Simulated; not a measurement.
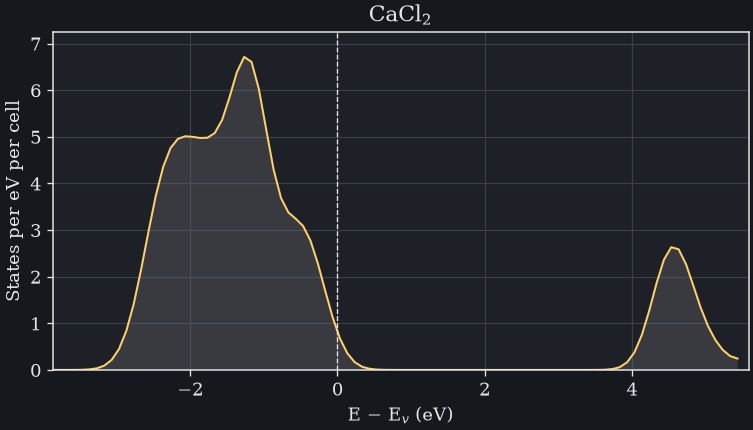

Density of states. Energies are counted from the top of the valence band. The DOS curve is built from the levels of the k mesh with Gaussians 0.55 eV wide, which also blur the band edges; ripples of that width can come from the mesh.

Structure: CaCl2, space group R3m (No. 160), 3 atoms in the primitive cell, relaxed with r2SCAN+rVV10; a = 3.884 Å, c = 18.645 Å (hexagonal axes).

Method: PBE, built-in PAW set, no spin polarisation, no spin-orbit coupling, 8×8×8 k mesh, 420 eV cutoff, Fermi-Dirac smearing of 0.02 eV.

Is there a gap at the Fermi level, and how wide?

Answer. There is a gap; over the k points computed it is 4.32 eV (indirect; the smallest direct gap on the k mesh is 4.68 eV).

Where is the tallest peak of the filled states in the window?

Answer. Within the window shown, the tallest peak of the filled states lies 1.3 eV under the valence-band top, at about 6.7 states per eV and cell.

LDA, GGA and most meta-GGA functionals understate gaps. The cell was built by a generator and needn't be a form met in nature.

The PBE band structure behind this (3 atoms in its input) needed 12 s on 2 threads of Arm Neoverse N1. Launch command: `dft run input.yaml --threads 2 --pin off --max-ram 2211MiB --backend cpu --events-out ev --progress --plain --runs-dir out`. The host was shared, so the time is rough. The program was a development build.
